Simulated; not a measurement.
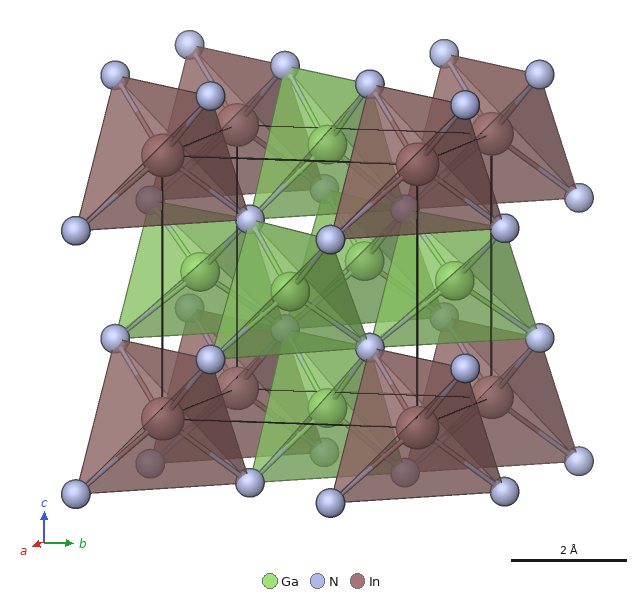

Polyhedral representation of a periodic structure, projected slightly off an axis. The lines enclose the conventional unit cell; boundary atoms appear with their images. Some neighbours outside the box are added.

InGa3N4, space group P-43m (No. 215), a = 4.623 Å, b = 4.623 Å, c = 4.623 Å, α = 90.00°, β = 90.00°, γ = 90.00°. The model was built from a structure type filled with these elements by a generator (whether the compound takes this form wasn't checked). Earlier steps of the study, as a rule a relaxation of our own, may have changed the cell and positions, so they can lie some per cent off the listed ones. It was run through an electronic-structure code as a DFT input.

This one geometry was computed with an electronic-structure code (DFT, plane waves, PAW) at five levels of theory: HSE06, r2SCAN, PBE with spin-orbit coupling, PBE and PBE0. It was relaxed beforehand with r2SCAN.

**Which level gives the highest pressure at this volume, and what does that say about its equilibrium volume?**

Highest: PBE with spin-orbit coupling (5.4 GPa) and PBE (5.5 GPa), which points to the largest equilibrium volume. Lowest, with the smallest volume: HSE06 (-0.5 GPa) and PBE0 (-0.7 GPa). Levels within 0.5 GPa of each other can't be told apart.

**How does the band gap change with the level of theory?**

PBE with spin-orbit coupling: a gap of 1.00 eV, direct; PBE: a gap of 1.01 eV, direct; r2SCAN: a gap of 1.37 eV, direct; HSE06: a gap of 2.14 eV, direct; PBE0: a gap of 2.81 eV, direct.

**Collect the results in a table.**

| level | cutoff (eV) | k-mesh of the run's cell | gap (eV) | pressure (GPa) |
| --- | --- | --- | --- | --- |
| HSE06 | 420 | 4×4×4 | 2.14 | -0.5 |
| r2SCAN | 500 | 6×6×6 | 1.37 | 0.0 |
| PBE with spin-orbit coupling | 420 | 6×6×6 | 1.00 | 5.4 |
| PBE | 420 | 6×6×6 | 1.01 | 5.5 |
| PBE0 | 420 | 4×4×4 | 2.81 | -0.7 |

Gaps are taken on the k-mesh, the band path or extra points of each run.

Time and hardware: 5 timed runs behind this (inputs of 8 atoms) needed 2.6 to 36 s of wall time each (median 9.6 s), on 4 threads of Intel Xeon 6975P-C (Granite Rapids). For example: PBE band structure, 2.6 s; r2SCAN single point, 3.3 s; PBE0 single point, 33 s; HSE06 single point, 36 s. Launch command: `dft run input.yaml --threads 4 --pin off --max-ram 6451MiB --backend cpu --events-out ev --progress --plain --runs-dir out`. This isn't a like-for-like benchmark. The hosts were shared, so the times are rough. The program was a development build.
